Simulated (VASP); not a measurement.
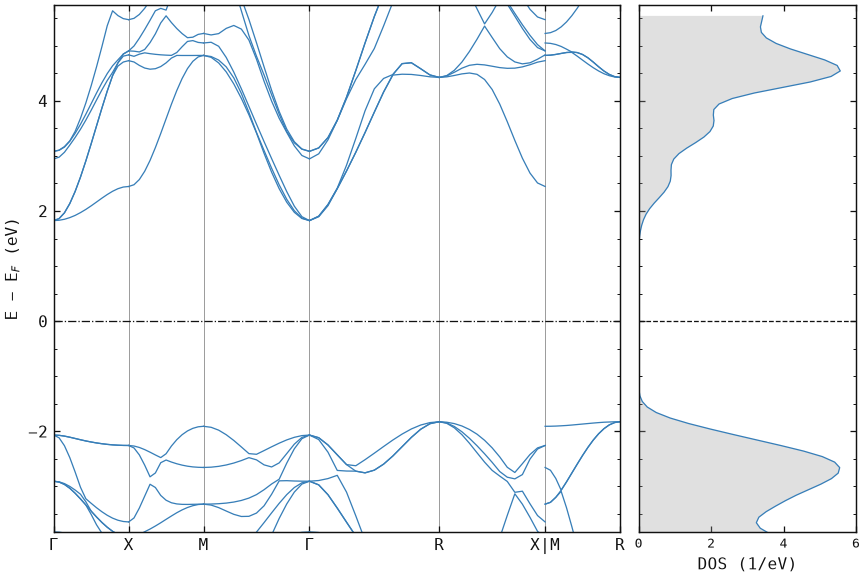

Band structure and density of states. Energies are counted from the Fermi level, put mid-gap where there is a gap. The DOS curve is built from the levels of the k mesh with Gaussians 0.55 eV wide, which also blur the band edges; ripples of that width can come from the mesh.

The material is cubic perovskite-type SrHfO3, space group Pm-3m, 5 atoms in the cell; cubic a = 4.060 Å.

VASP 6.6.1; LDA, VASP PAW LDA potentials, release 64 (Sr_sv, Hf_pv, O), no spin polarisation, no spin-orbit coupling, 8×8×8 k mesh, 520 eV cutoff, Gaussian smearing of 0.02 eV.

> What does the band structure say about the gap?

The material is gapped. The gap along this path is 3.65 eV and indirect, from the valence-band top at R to the conduction-band bottom at Γ; the smallest direct gap is 3.89 eV, at Γ. At M the top valence band lies only 0.08 eV lower.

> What are the direct gaps at Γ, R and X?

The direct gaps are 3.89 eV at Γ, 6.25 eV at R and 4.70 eV at X.

> How much do the top valence band and the lowest conduction band disperse along the path?

The top valence band spans 0.9 eV and the lowest conduction band 3.1 eV.

> How many bands meet at the valence-band top?

Three bands meet at the valence-band top at R: it is triply degenerate (spin aside).

Spin-orbit coupling is left out, which matters for Hf. LDA, GGA and most meta-GGA functionals understate gaps. SrHfO3 is cubic only at high temperature; at room temperature it is distorted.

The LDA band structure behind this (5 atoms in its input) took 54 s (wall time) on 2 MPI ranks of Intel Xeon Platinum 8488C (Sapphire Rapids). Command: `mpirun -np 2 vasp_std > vasp.out`. The host was shared with other jobs, which can slow a run.
